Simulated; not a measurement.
Run report: AlGa₂As₃, band-structure calculation (part 2 of 2)

Continued. System: AlGa₂As₃ (Imm2, 6 atoms in the cell). Method: DFT, PBE with spin-orbit coupling, plane waves, PAW; cutoff 420 eV, 8×8×8 k-mesh, Fermi–Dirac smearing of 0.02 eV. The structure was built on a prototype by a generator; it need not be a known phase. The geometry comes from this level: r2SCAN.

Geometry of the input (Å; fractional positions):
```
-2.0055  6.0163  2.8348
2.0055  -6.0163  2.8348
2.0055  6.0163  -2.8348
Al -0.0007  -0.0007  0.0000
As 0.7501  0.2501  0.5000
Ga 0.6671  0.0003  0.6669
As 0.4166  0.2500  0.1666
Ga 0.3334  0.0003  0.3331
As 0.0834  0.2500  0.8334
```

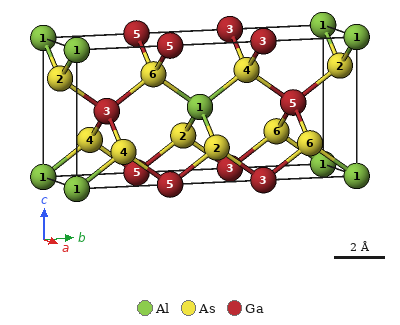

Fig. 1: The structure as given in the input (ball-and-stick view of the cell 2 times as large as that of the calculation, set on its symmetry axes, seen slightly off an axis; atoms are numbered from 1 in the order of the input). An atom can appear more than once, as a periodic image.

## Output, continued
```
  k-point 2: bands = ["-27.8599", "-27.8598", "-27.8597", "-27.8596", "-27.8423", "-27.8422", "-27.8421", "-27.8420", "-27.7845", "-27.7844", "-27.7635", "-27.7634", "-27.1378", "-27.1376", "-27.1376", "-27.1373", "-27.1197", "-27.1196", "-27.1195", "-27.1194", "-27.1152", "-27.1150", "-27.1150", "-27.1148", "-27.0621", "-27.0621", "-27.0450", "-27.0450", "-27.0341", "-27.0340", "-7.4486", "-7.4391", "-7.4205", "-7.4158", "-7.4073", "-7.3950", "-7.3927", "-7.3859", "-7.0293", "-7.0072", "-6.9771", "-6.9601", "-6.9498", "-6.9421", "-6.9368", "-6.9297", "-6.9283", "-6.9254", "-6.9215", "-6.9193", "-4.4259", "-4.4246", "-2.7849", "-2.7845", "-2.5755", "-2.5745", "1.1022", "1.1373", "1.7632", "1.7966", "4.0253", "4.1432", "4.2092", "4.2874", "4.3360", "4.3601", "4.5489", "4.5691", "4.8271", "4.8794", "6.1714", "6.2322", "6.8753", "6.9119", "10.2823", "10.3546", "10.8010", "10.8255", "10.9070", "10.9574", "11.2153", "11.2743", "12.0104", "12.0221"]
  k-point 94: bands = ["-27.8600", "-27.8600", "-27.8598", "-27.8598", "-27.8423", "-27.8423", "-27.8421", "-27.8421", "-27.7844", "-27.7844", "-27.7636", "-27.7636", "-27.1379", "-27.1379", "-27.1376", "-27.1376", "-27.1196", "-27.1196", "-27.1195", "-27.1195", "-27.1153", "-27.1153", "-27.1149", "-27.1149", "-27.0621", "-27.0621", "-27.0449", "-27.0449", "-27.0344", "-27.0344", "-7.4358", "-7.4358", "-7.4156", "-7.4156", "-7.4077", "-7.4077", "-7.3934", "-7.3934", "-7.0029", "-7.0029", "-6.9816", "-6.9816", "-6.9431", "-6.9431", "-6.9341", "-6.9341", "-6.9269", "-6.9269", "-6.9194", "-6.9194", "-4.2545", "-4.2545", "-4.0489", "-4.0489", "-2.6218", "-2.6218", "1.1262", "1.1262", "3.4022", "3.4022", "3.9317", "3.9317", "4.9392", "4.9392", "5.0361", "5.0361", "5.4829", "5.4829", "5.5833", "5.5833", "6.9380", "6.9380", "7.0802", "7.0802", "8.9398", "8.9398", "9.2631", "9.2631", "10.1588", "10.1588", "10.6755", "10.6755", "11.9691", "11.9691"]
```

## File rho_z.tsv
```
# z_ang	rho[e/angstrom^3]	m_x[e/angstrom^3]	m_y[e/angstrom^3]	m_z[e/angstrom^3]	m_norm[e/angstrom^3]
# format = dft-planar-average/11
# lattice	-2.005548837	6.016255355	2.834804163
# lattice	2.005548837	-6.016255355	2.834804163
# lattice	2.005548837	6.016255355	-2.834804163
# sites	6
# site	13	-0.000000000	0.000000000	-0.004161163
# site	33	-0.000000000	6.016255355	1.418195010
# site	31	0.000000000	8.023988473	0.001600630
# site	33	-0.000000000	2.004463319	1.417485569
# site	31	-0.000000000	4.008522237	0.001600630
# site	33	2.005548837	4.011792037	-1.417318594
0.000000	2.332431e-1	0.000000e0	0.000000e0	0.000000e0	0.000000e0
0.257277	2.632093e-1	0.000000e0	0.000000e0	0.000000e0	0.000000e0
0.514555	3.530742e-1	0.000000e0	0.000000e0	0.000000e0	0.000000e0
0.771832	4.821607e-1	0.000000e0	0.000000e0	0.000000e0	0.000000e0
1.029109	5.886047e-1	0.000000e0	0.000000e0	0.000000e0	0.000000e0
1.286386	6.115855e-1	0.000000e0	0.000000e0	0.000000e0	0.000000e0
1.543664	5.717702e-1	0.000000e0	0.000000e0	0.000000e0	0.000000e0
1.800941	5.664676e-1	0.000000e0	0.000000e0	0.000000e0	0.000000e0
2.058218	6.389408e-1	0.000000e0	0.000000e0	0.000000e0	0.000000e0
2.315495	6.908332e-1	0.000000e0	0.000000e0	0.000000e0	0.000000e0
2.572773	6.387121e-1	0.000000e0	0.000000e0	0.000000e0	0.000000e0
2.830050	5.686823e-1	0.000000e0	0.000000e0	0.000000e0	0.000000e0
3.087327	5.800133e-1	0.000000e0	0.000000e0	0.000000e0	0.000000e0
3.344604	6.310067e-1	0.000000e0	0.000000e0	0.000000e0	0.000000e0
3.601882	6.310067e-1	0.000000e0	0.000000e0	0.000000e0	0.000000e0
3.859159	5.800133e-1	0.000000e0	0.000000e0	0.000000e0	0.000000e0
4.116436	5.686823e-1	0.000000e0	0.000000e0	0.000000e0	0.000000e0
4.373713	6.387121e-1	0.000000e0	0.000000e0	0.000000e0	0.000000e0
4.630991	6.908332e-1	0.000000e0	0.000000e0	0.000000e0	0.000000e0
4.888268	6.389408e-1	0.000000e0	0.000000e0	0.000000e0	0.000000e0
5.145545	5.664676e-1	0.000000e0	0.000000e0	0.000000e0	0.000000e0
5.402823	5.717702e-1	0.000000e0	0.000000e0	0.000000e0	0.000000e0
5.660100	6.115855e-1	0.000000e0	0.000000e0	0.000000e0	0.000000e0
5.917377	5.886047e-1	0.000000e0	0.000000e0	0.000000e0	0.000000e0
6.174654	4.821607e-1	0.000000e0	0.000000e0	0.000000e0	0.000000e0
6.431932	3.530742e-1	0.000000e0	0.000000e0	0.000000e0	0.000000e0
6.689209	2.632093e-1	0.000000e0	0.000000e0	0.000000e0	0.000000e0
```

## File v_z.tsv
```
# z_ang	v_es[eV]	v_tot[eV]	b_x[eV]	b_y[eV]	b_z[eV]
# format = dft-planar-average/11
# xc	pbe
# density_cutoff_ev	1680
# datasets	Al=:simpson_from_first_knot:soft	As=:simpson_from_first_knot:soft	Ga=:simpson_from_first_knot:soft
# lattice	-2.005548837	6.016255355	2.834804163
# lattice	2.005548837	-6.016255355	2.834804163
# lattice	2.005548837	6.016255355	-2.834804163
# sites	6
# site	13	-0.000000000	0.000000000	-0.004161163
# site	33	-0.000000000	6.016255355	1.418195010
# site	31	0.000000000	8.023988473	0.001600630
# site	33	-0.000000000	2.004463319	1.417485569
# site	31	-0.000000000	4.008522237	0.001600630
# site	33	2.005548837	4.011792037	-1.417318594
0.000000	5.550492e0	-3.430845e0	0.000000e0	0.000000e0	0.000000e0
0.257277	5.703331e0	-3.284862e0	0.000000e0	0.000000e0	0.000000e0
0.514555	6.019603e0	-2.972502e0	0.000000e0	0.000000e0	0.000000e0
0.771832	6.217578e0	-2.766054e0	0.000000e0	0.000000e0	0.000000e0
1.029109	6.234754e0	-2.753980e0	0.000000e0	0.000000e0	0.000000e0
1.286386	6.172942e0	-2.888465e0	0.000000e0	0.000000e0	0.000000e0
1.543664	6.019404e0	-3.154950e0	0.000000e0	0.000000e0	0.000000e0
1.800941	5.695554e0	-3.557224e0	0.000000e0	0.000000e0	0.000000e0
2.058218	5.306041e0	-3.979234e0	0.000000e0	0.000000e0	0.000000e0
2.315495	5.137915e0	-4.154870e0	0.000000e0	0.000000e0	0.000000e0
2.572773	5.334086e0	-3.965667e0	0.000000e0	0.000000e0	0.000000e0
2.830050	5.747094e0	-3.546350e0	0.000000e0	0.000000e0	0.000000e0
3.087327	6.067874e0	-3.199986e0	0.000000e0	0.000000e0	0.000000e0
3.344604	6.188770e0	-3.049535e0	0.000000e0	0.000000e0	0.000000e0
3.601882	6.188770e0	-3.049535e0	0.000000e0	0.000000e0	0.000000e0
3.859159	6.067874e0	-3.199986e0	0.000000e0	0.000000e0	0.000000e0
4.116436	5.747094e0	-3.546350e0	0.000000e0	0.000000e0	0.000000e0
4.373713	5.334086e0	-3.965667e0	0.000000e0	0.000000e0	0.000000e0
4.630991	5.137915e0	-4.154870e0	0.000000e0	0.000000e0	0.000000e0
4.888268	5.306041e0	-3.979234e0	0.000000e0	0.000000e0	0.000000e0
5.145545	5.695554e0	-3.557224e0	0.000000e0	0.000000e0	0.000000e0
5.402823	6.019404e0	-3.154950e0	0.000000e0	0.000000e0	0.000000e0
5.660100	6.172942e0	-2.888465e0	0.000000e0	0.000000e0	0.000000e0
5.917377	6.234754e0	-2.753980e0	0.000000e0	0.000000e0	0.000000e0
6.174654	6.217578e0	-2.766054e0	0.000000e0	0.000000e0	0.000000e0
6.431932	6.019603e0	-2.972502e0	0.000000e0	0.000000e0	0.000000e0
6.689209	5.703331e0	-3.284862e0	0.000000e0	0.000000e0	0.000000e0
```

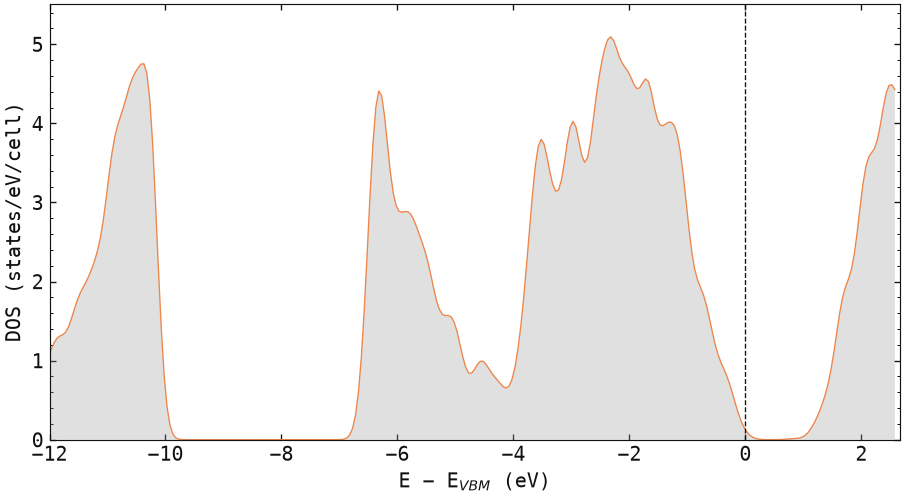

Fig. 2: Density of states (the curve is built from the levels of the k mesh with Gaussians 0.3 eV wide, which also blur the band edges), with energies from the valence-band top. There is a gap of 0.84 eV on the k-point mesh. The curves stop near 2.2 eV above the Fermi level, where the computed bands end. Small ripples come from the finite k-point mesh.

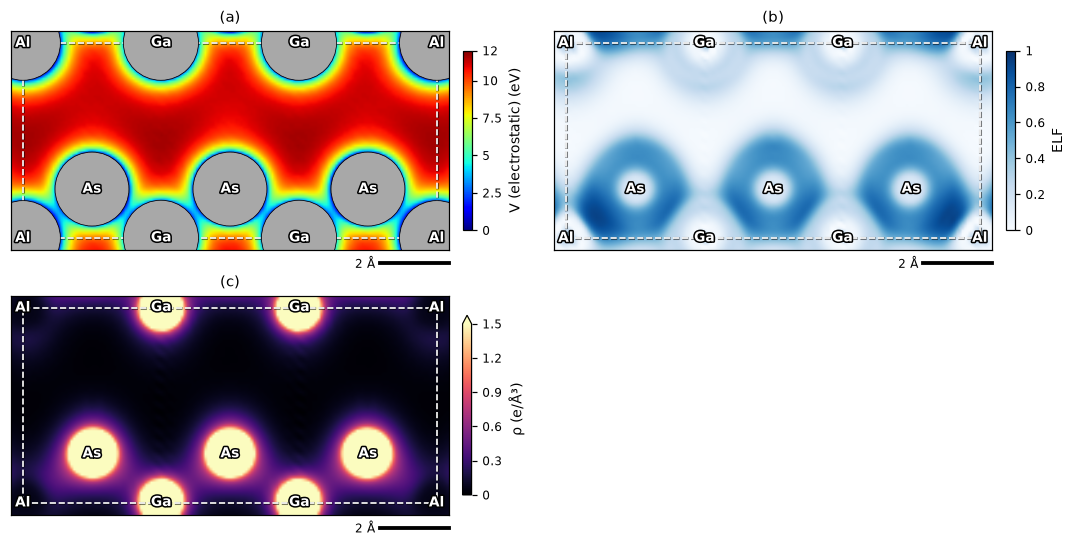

Fig. 3: (a) electrostatic potential (local pseudopotential plus Hartree) felt by an electron; (b) ELF; (c) valence pseudo-density on the (100) plane of the conventional cell. Grey discs, where drawn, cover atomic cores. The density dies away to nearly zero in the voids. Outside the cores the potential energy rises away from the atoms and is highest about 2.4 Å from the nearest atoms; outside the discs it spans about 11 eV, and its zero is arbitrary. In a PAW calculation such maps are meaningful between the atoms, not at the nuclei.

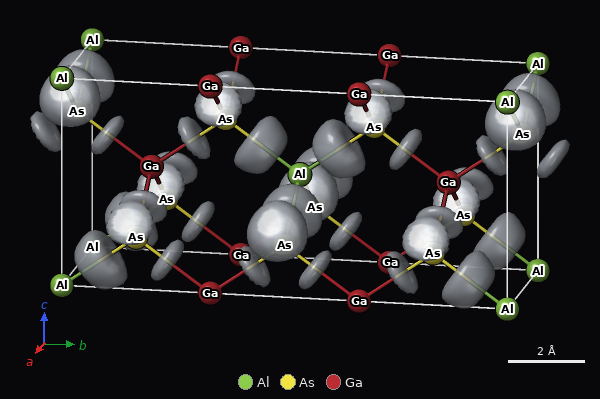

Fig. 4: Isosurface of the electron localisation function at 0.7 (grey), seen slightly off an axis. Only the valence region is drawn (cores and ρ < 0.01 e/Å³ removed). Sticks mark near contacts. The outline is the cell set on symmetry axes. The ELF exceeds this value in eight regions between bonded Al–As atoms (shared pairs) and 16 regions between bonded As–Ga atoms (shared pairs), counted in one cell of 12 atoms.  Values along some short contacts: Al–As (2.45 Å): the ELF peaks at about 0.95 between the atoms, which marks a shared electron pair.

## Results in brief

```csv
quantity,value
outcome,converged
space group (tolerance 0.01 Å),Imm2 (44)
electrons treated,74
free energy,−22674.8221 eV
Fermi energy,8.000 eV
gap on the k-point mesh,0.84 eV
net moment of the cell,0.00 μB
integrated absolute moment,0.00 μB
pressure,2.46 GPa
largest force (length of the vector),0.056 eV/Å
hardware,"4 threads of Arm Neoverse V2, 24 GiB of memory available, shared host"
wall time,2.1 min (CPU time 8.3 min)
peak memory,2.3 GiB
```
